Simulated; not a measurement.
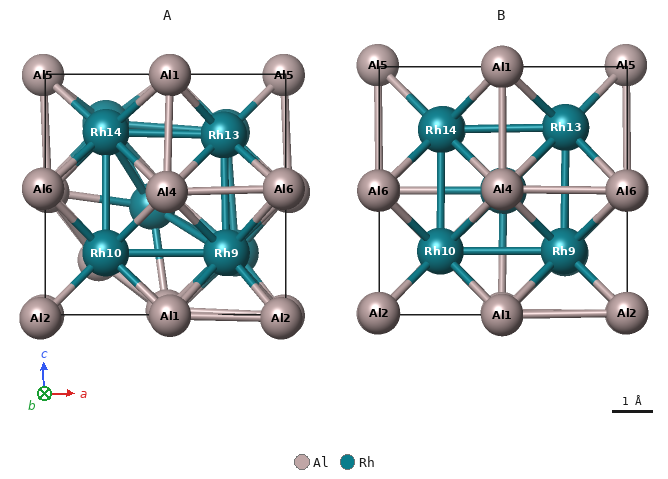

Two geometries of solid AlRh (a generated structure, set up in P1) (coarse preliminary run), drawn at one scale. One is the start of a relaxation, the other its converged end. Style: ball-and-stick. Shown: the cell of the calculation (origin shifted), along the b axis.

Theory: DFT PBE, scalar-relativistic, plane waves, PAW. Settings: plane-wave cutoff 420 eV; k-point mesh 2 × 2 × 2; occupations gaussian; smearing width 0.1 eV; mesh shifted by (0.5, 0.5, 0.5); no spin polarisation; cell and atoms relaxed; force threshold 0.04 eV/Å; at most 50 steps.

Q: Which one is relaxed?

A: Structure A is the relaxed one. Case: elements placed on the bcc lattice with unlike neighbours. The atom that moves furthest relative to the cell is a Rh atom (0.54 Å along [−1 1 −1]). By element the largest moves are Rh 0.54 Å, Al 0.27 Å. Cell: a = b = c 6.249 → 6.059 Å (−3.0 %). Volume −8.8 %. Some distances before and after: Al–Rh 3.180 → 2.631 Å, Al–Rh 3.101 → 2.631 Å, Al–Rh 3.134 → 2.674 Å, Al–Rh 3.077 → 2.631 Å. The space group (tolerance 0.01 Å) goes from P1 (No. 1) to R3m (No. 160). After 6 accepted moves (7 points after the start) the energy has fallen by 154 meV per atom. The largest force component goes from 0.77 to 0.03 eV/Å. The pressure goes from −13.97 to −0.05 GPa. At 1 point the geometry stayed and the basis and grid were re-selected for the new cell (energy shift of 0.6 meV per atom at most each time). Cost: 33 s on 4 threads of Arm Neoverse V1, on a shared host, peak memory 0.72 GiB.

Limits of the set-up: the k-point mesh may be coarse for a cell with partly filled bands.
